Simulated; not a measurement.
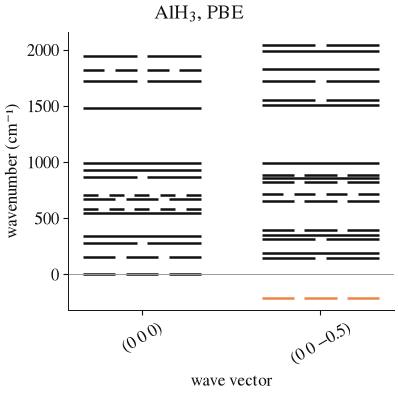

Caption: Phonon frequencies at several wave vectors (in fractions of the reciprocal vectors of the given cell) for AlH₃, space group P6/mmm (No. 191) (cell built by us, not taken from a database). Imaginary frequencies are drawn as negative.

Three modes are imaginary at (0 0 −0.5), the softest at 209.4i cm⁻¹, so the structure is dynamically unstable. The highest mode among the wave vectors computed lies at 2043.4 cm⁻¹, at (0 0 −0.5) (at the zone centre itself the field of polar modes is left out).

Method: harmonic phonon frequencies at the irreducible points of a q mesh with atoms at rest in the given cell, q in fractions of the reciprocal cell vectors, no long-range term at q = 0, imaginary frequencies are negative, the first points where there are many; plane waves with PAW datasets. Level: PBE, no spin polarisation.

| setting | value |
| --- | --- |
| wave cutoff | 420 eV |
| k mesh | 6×6×8 |
| occupations | fixed |
| pressure | 0 GPa |
| phonon method | linear response |
| q mesh | 1×1×2 |

The given structure:
```
CELL_PARAMETERS angstrom
6.58228 0.00000 0.00000
-3.29114 5.70042 0.00000
0.00000 0.00000 3.42995
ATOMIC_POSITIONS crystal
Al 0.50000 0.00000 0.00000
Al 0.50000 0.50000 0.00000
Al 0.00000 0.50000 0.00000
H 0.50000 0.00000 0.50000
H 0.58694 0.79347 0.00000
H 0.41306 0.20653 0.00000
H 0.20653 0.79347 0.00000
H 0.79347 0.20653 0.00000
H 0.50000 0.50000 0.50000
H 0.20653 0.41306 0.00000
H 0.79347 0.58694 0.00000
H 0.00000 0.50000 0.50000
```

Keep in mind: vibrations at or below zero.

Input file:
```
crystal:
  lattice:
    - [6.5822764913, 0.0, 0.0]
    - [-3.2911382456, 5.7004186562, 0.0]
    - [0.0, 0.0, 3.4299496082]
  atoms:
    - { symbol: Al, position: [0.5, 0.0, 0.0] }
    - { symbol: Al, position: [0.5, 0.5, 0.0] }
    - { symbol: Al, position: [0.0, 0.5, 0.0] }
    - { symbol: H, position: [0.5, 0.0, 0.5] }
    - { symbol: H, position: [0.5869398977, 0.7934699489, 0.0] }
    - { symbol: H, position: [0.4130601023, 0.2065300511, 0.0] }
    - { symbol: H, position: [0.2065300511, 0.7934699489, 0.0] }
    - { symbol: H, position: [0.7934699489, 0.2065300511, 0.0] }
    - { symbol: H, position: [0.5, 0.5, 0.5] }
    - { symbol: H, position: [0.2065300511, 0.4130601023, 0.0] }
    - { symbol: H, position: [0.7934699489, 0.5869398977, 0.0] }
    - { symbol: H, position: [0.0, 0.5, 0.5] }
basis:
  ecutwfc: 420
kpoints:
  mp_grid: { grid: [6, 6, 8] }
hamiltonian:
  xc: pbe
scf:
  occupations: { method: fixed }
output:
  eigenvalues: true
phonons:
  method: dfpt
  dielectric: true
  rigid_motions: translations
  qmesh: [1, 1, 2]
  temperatures: { t_max: 1000, t_step: 100 }
  qpath:
    path:
      - [[0.0, 0.0, 0.0], [0.5, 0.0, 0.0], [0.33333333, 0.33333333, 0.0], [0.0, 0.0, 0.0], [0.0, 0.0, 0.5], [0.5, 0.0, 0.5], [0.33333333, 0.33333333, 0.5], [0.0, 0.0, 0.5]]
      - [[0.5, 0.0, 0.5], [0.5, 0.0, 0.0]]
      - [[0.33333333, 0.33333333, 0.5], [0.33333333, 0.33333333, 0.0]]
    npoints: 8
```

Run as:
```bash
dft run input.yaml --threads 1 --pin off --max-ram 2048MiB --backend cpu --events-out ev --progress --plain --runs-dir out
```

Run time: the PBE phonon run behind this took 5.3 min of wall time on one thread of Arm Neoverse V2, with a peak memory of 1.4 GiB. The host was shared with other jobs. The program was a development build.
